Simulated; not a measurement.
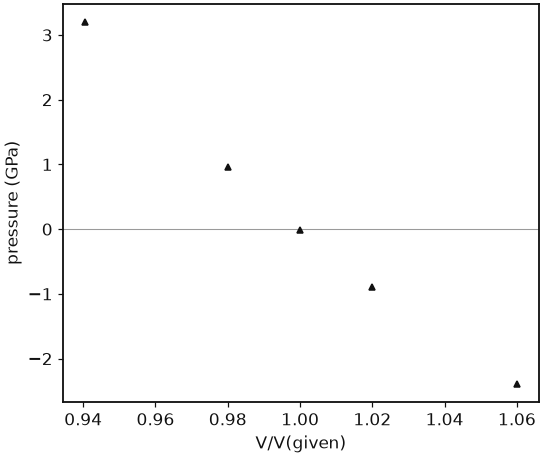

**Figure.** Pressure against V/V(given) for MgTe, space group Fm-3m (No. 225) (cell built by us, not taken from a database).

V(given) is 26.67 Å³/atom.

The pressure falls from 3.204 GPa at V/V(given) 0.941 to −2.388 GPa at 1.060, and changes sign near 1.000. The volume at zero pressure from a fit of the pressures is 26.7 Å³/atom. The bulk modulus from that fit is 46.5 GPa.

How it was computed, with an electronic-structure code: periodic Kohn-Sham DFT of a crystal at fixed atoms, scaled to the stated factor times the given cell; pressure positive in compression. Level: PBE.

- method: frozen-core PAW
- relativity: scalar
- k mesh: 11×11×11
- occupations: Fermi–Dirac
- smearing width: 0.08 eV
- wave cutoff: 420 eV
- PAW set: soft_2

Cell as given: a = 4.225 Å, b = 4.225 Å, c = 4.225 Å, α = 60.00°, β = 60.00°, γ = 60.00°; 2 atoms.

Note: no spin-orbit coupling on heavy atoms.

Timing: 5 timed runs behind this (inputs of 2 atoms) needed 2.4 to 11 s of wall time each (median 2.5 s), on one thread (processor not recorded). The program was a development build.
